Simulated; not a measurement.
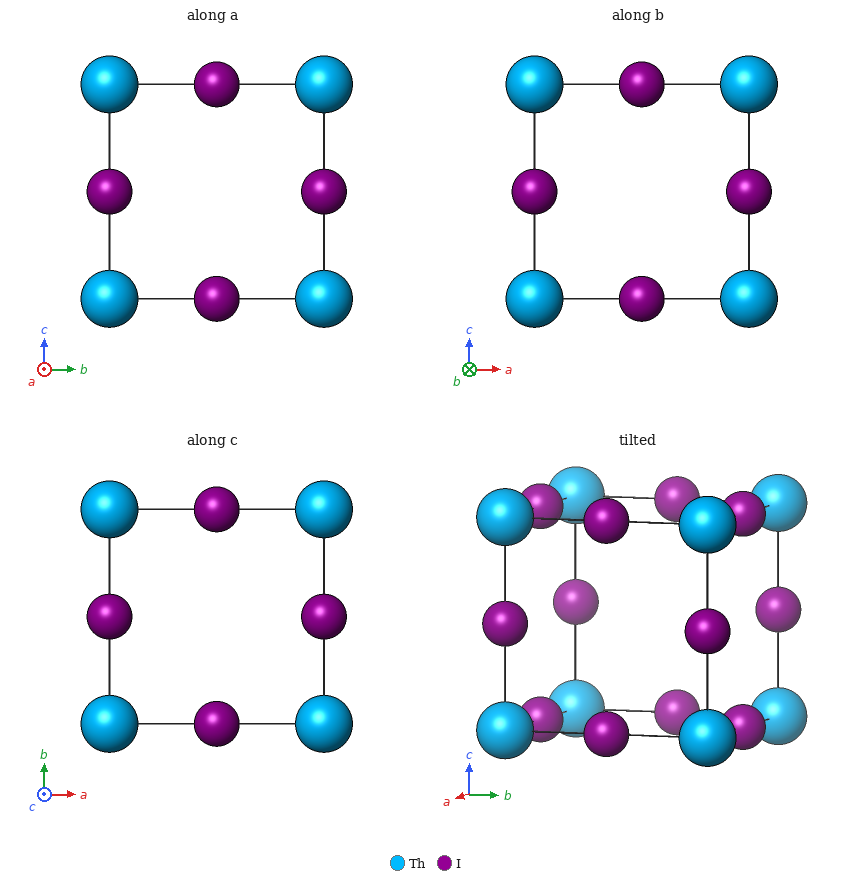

An orthographic spheres-only view of the structure, along the a axis, along the b axis, along the c axis and slightly off an axis. The frame is the conventional unit cell; atoms at its boundary are shown with their periodic copies.

Lattice parameters: a = 6.0986 Å, b = 6.0986 Å, c = 6.0986 Å, α = 90.000°, β = 90.000°, γ = 90.000°.

Question: Put the structure into a CIF with its space group and independent sites.

Answer:
```cif
data_structure
_symmetry_space_group_name_H-M 'P m -3 m'
_symmetry_Int_Tables_number 221
_cell_length_a 6.0986
_cell_length_b 6.0986
_cell_length_c 6.0986
_cell_angle_alpha 90.000
_cell_angle_beta 90.000
_cell_angle_gamma 90.000
_cell_volume 226.83
loop_
_atom_site_label
_atom_site_type_symbol
_atom_site_symmetry_multiplicity
_atom_site_Wyckoff_symbol
_atom_site_fract_x
_atom_site_fract_y
_atom_site_fract_z
_atom_site_occupancy
Th1 Th 1 a 0.0000 0.0000 0.0000 1
I1 I 3 d 0.5000 0.0000 0.0000 1
```

Its origin is a structure type filled with these elements by a generator (whether the compound takes this form wasn't checked). Earlier steps of the study may have refined or changed the cell and positions. It was run through an electronic-structure code as a DFT input.

The PBEsol single point behind this (4 atoms in its input) took 6.7 s (wall time) on 4 threads of Arm Neoverse N1, with a peak memory of 0.69 GiB. The command was `dft run input.yaml --threads 4 --pin off --max-ram 4096MiB --backend cpu --events-out ev --progress --plain --runs-dir out`. The host was shared, so the time is rough. The program was a development build.
